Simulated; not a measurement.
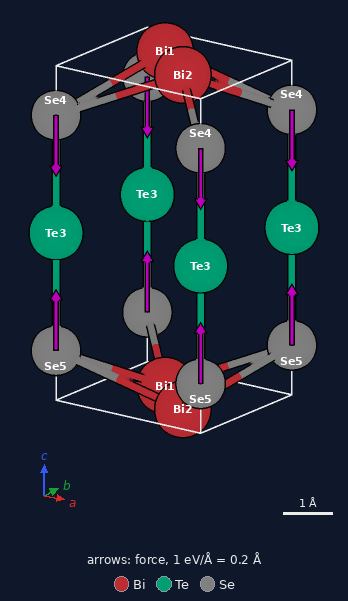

Starting geometry of solid Bi₂TeSe₂ (a generated structure, set up in P6/mmm) (coarse preliminary run) with the computed forces as purple arrows. The picture is a ball-and-stick view of the cell of the calculation, seen slightly off an axis.

Computed with an electronic-structure code, DFT PBE, scalar-relativistic, plane waves, PAW. (plane-wave cutoff 420 eV; k-point mesh 6 × 6 × 4; occupations gaussian; smearing width 0.1 eV; no spin polarisation; cell and atoms relaxed; force threshold 0.04 eV/Å; at most 70 steps)

**Is this structure relaxed? If not, where do the atoms go?**

It isn't relaxed: the largest force vector, on Se atoms, is 6.58 eV/Å. The atoms end up moving mostly along the starting forces (cosine between the two patterns 1.00). The largest moves relative to the cell, 0.25 Å, are those of Se4 and Se5. Se4 goes along −c. Bi and Te stay in place. The drawn cell changes as follows: a = b 4.952 → 5.348 Å (+8.0 %), c 7.072 → 8.333 Å (+17.8 %); the volume changes by +37.4 %. Near-neighbour distances that change, for instance: Se4–Se5 2.092 → 2.966 Å, Bi1–Se4 3.044 → 3.425 Å, Bi1–Bi2 2.859 → 3.088 Å, Te3–Se4 2.490 → 2.683 Å. The space group stays P6/mmm (No. 191). After 7 accepted moves (9 points after the start) the energy has fallen by 826 meV per atom. The largest force component goes from 6.6 to 0.031 eV/Å. Pressure: 23.26 GPa at the start and −0.09 GPa at the end. At 2 points the geometry stayed and the basis and grid were re-selected for the new cell (energy shift of 6.7 meV per atom at most each time).

Time and hardware: the PBE cell relaxation behind this (5 atoms in its input) needed 2 min on one thread of Intel Xeon at 2.7 GHz, with a peak memory of 0.57 GiB. The command was `dft run input.yaml --threads 1 --pin off --max-ram 2560MiB --backend cpu --events-out ev --progress --plain --runs-dir out`. The host was shared, and the program was a development build.
